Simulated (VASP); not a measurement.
Input of the run:

INCAR:
```
PREC = Accurate
ENCUT = 520
EDIFF = 1E-7
ISMEAR = 0
SIGMA = 0.02
LREAL = F
LASPH = T
NELM = 100
ALGO = Fast
ISIF = 2
LWAVE = F
LCHARG = F
GGA = PS
NBANDS = 15
```

KPOINTS:
```
Automatic mesh
0
Gamma
  8 8 8
```

POSCAR:
```
CaS                                     
1.0
    0.0000000000      2.8201875388      2.8201875388
    2.8201875388      0.0000000000      2.8201875388
    2.8201875388      2.8201875388     -0.0000000000
  Ca              S             
     1     1
Direct
     0.0000000000000000    0.0000000000000000    0.0000000000000000
     0.5000000000000000    0.5000000000000000    0.5000000000000000
```

KPOINTS_OPT:
```
path GXWKGLUWLK,UX
20
line-mode
reciprocal
 0.0000000000  0.0000000000  0.0000000000  G
 0.5000000000  0.0000000000  0.5000000000  X

 0.5000000000  0.0000000000  0.5000000000  X
 0.5000000000  0.2500000000  0.7500000000  W

 0.5000000000  0.2500000000  0.7500000000  W
 0.3750000000  0.3750000000  0.7500000000  K

 0.3750000000  0.3750000000  0.7500000000  K
 0.0000000000  0.0000000000  0.0000000000  G

 0.0000000000  0.0000000000  0.0000000000  G
 0.5000000000  0.5000000000  0.5000000000  L

 0.5000000000  0.5000000000  0.5000000000  L
 0.6250000000  0.2500000000  0.6250000000  U

 0.6250000000  0.2500000000  0.6250000000  U
 0.5000000000  0.2500000000  0.7500000000  W

 0.5000000000  0.2500000000  0.7500000000  W
 0.5000000000  0.5000000000  0.5000000000  L

 0.5000000000  0.5000000000  0.5000000000  L
 0.3750000000  0.3750000000  0.7500000000  K

 0.6250000000  0.2500000000  0.6250000000  U
 0.5000000000  0.0000000000  0.5000000000  X
```

System: rocksalt CaS, space group Fm-3m, 2 atoms in the primitive cell.

Level of theory: PBEsol, VASP PAW PBE potentials, release 64 (Ca_sv, S), no spin polarisation, no spin-orbit coupling, 8×8×8 k mesh, 520 eV cutoff; code VASP.

What will the band structure and density of states look like? The path is Γ–X–W–K–Γ–L–U–W–L–K|U–X.

The material is gapped. The gap along this path is 2.16 eV and indirect, from the valence-band top at Γ to the conduction-band bottom at X; the smallest direct gap is 3.00 eV, at X. Three bands meet at the valence-band top at Γ: it is triply degenerate (spin aside). The direct gaps are 4.64 eV at U, 3.00 eV at X and 4.08 eV at Γ. Within the window shown, the tallest peak of the filled states lies 1.2 eV under the valence-band top, at about 4.1 states per eV and cell.

The PAW data sets were made with another functional. LDA, GGA and most meta-GGA functionals understate gaps.

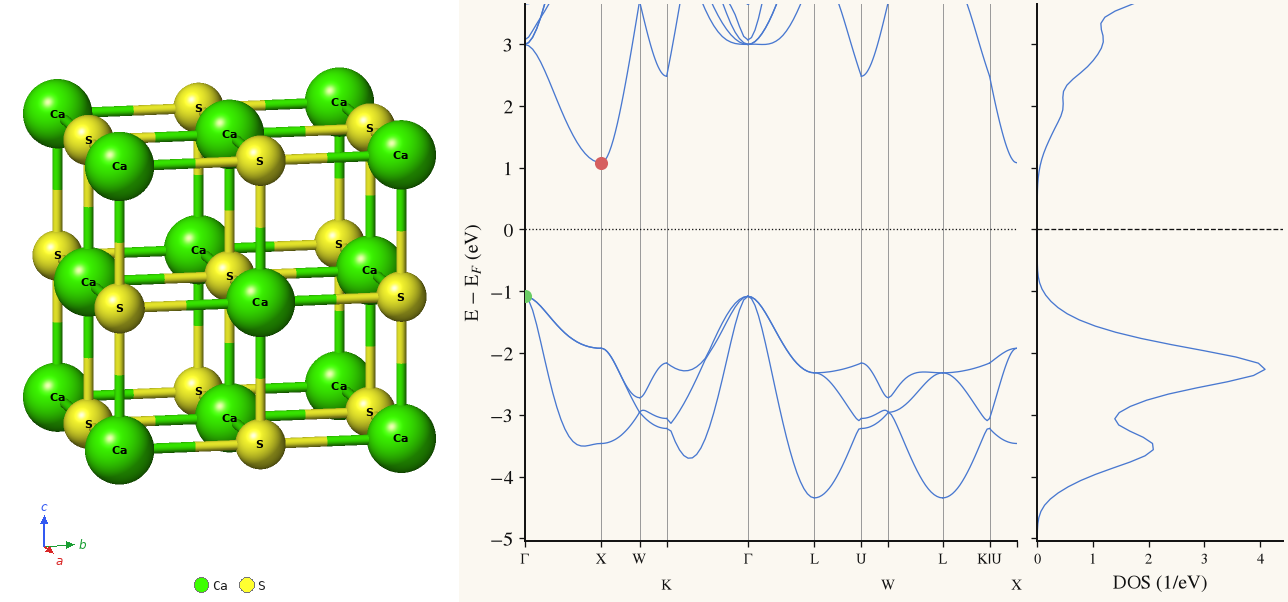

Band structure and density of states, beside the structure. Energies are counted from the Fermi level, put mid-gap where there is a gap. The DOS curve is built from the levels of the k mesh with Gaussians 0.55 eV wide, which also blur the band edges; ripples of that width can come from the mesh.

The PBEsol band structure behind this (2 atoms in its input) took 78 s of wall time on one MPI rank of Intel Xeon Platinum 8488C (Sapphire Rapids). Command: `mpirun -np 1 vasp_std > vasp.out`. The host was shared with other jobs, which can slow a run.
